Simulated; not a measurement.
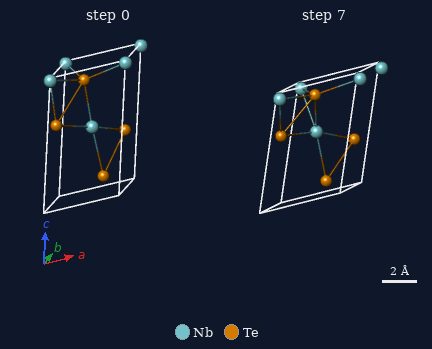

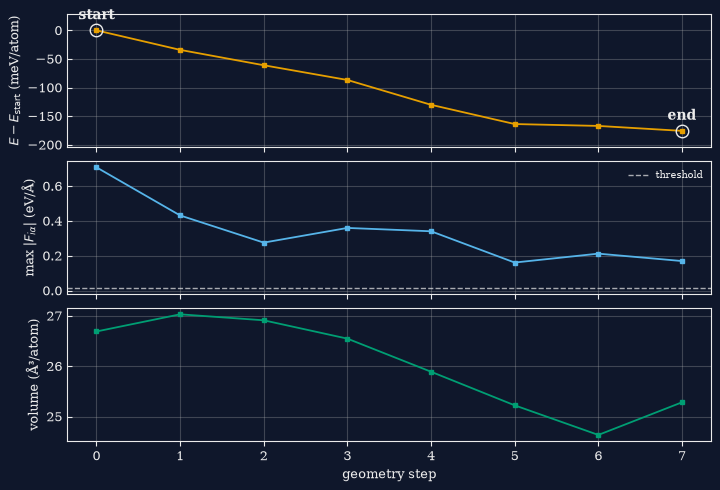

First and last geometry of a relaxation of crystalline NbTe2 (built on the fluorite_225 type) (coarse preliminary run), with the history of the run. The picture is a ball-and-stick view of the cell of the calculation, reduced to other axes, seen slightly off an axis. Lengths and directions refer to the drawn axes.

These are results of DFT PBE, scalar-relativistic, plane waves, PAW, not measurements. Settings: plane-wave cutoff 420 eV; k-point mesh 6 × 6 × 6; occupations gaussian; smearing width 0.1 eV; no spin polarisation; cell and atoms relaxed; force threshold 0.015 eV/Å; at most 120 steps.

**What do the curves and the structures tell?**

The run was cut off at its time limit before the relaxation converged, so the last structure is only a point on the way. The energy falls by 176 meV per atom in 7 geometry steps. Largest force component: 0.71 eV/Å at the start, 0.17 eV/Å at the end. The pressure goes from 1.45 to −0.84 GPa. A Te atom moves most relative to the cell: 0.56 Å along [1 −3 0]. By element the largest moves are Te 0.56 Å, Nb 0.46 Å. The volume changes by −5.3 %, with a 4.795 → 5.174 Å (+7.9 %), b 4.821 → 5.010 Å (+3.9 %), c 8.166 → 7.329 Å (−10.3 %), α 75.6° → 83.3°, β 73.9° → 69.1°, γ 63.2° → 59.1°. Near-neighbour distances that change, for instance: Nb–Nb 4.537 → 2.932 Å, Nb–Te 2.818 → 3.154 Å, Nb–Te 2.852 → 3.156 Å, Te–Te 3.522 → 3.240 Å. New near contacts form: Nb–Nb (4.54 → 2.93 Å). Within 0.06 Å the space group is P1 at the start and C2/m at the end; at a tighter tolerance it can be lower. The run took 18 min on 1 thread of Arm Neoverse V1, with other jobs on the host, peak memory 0.92 GiB.
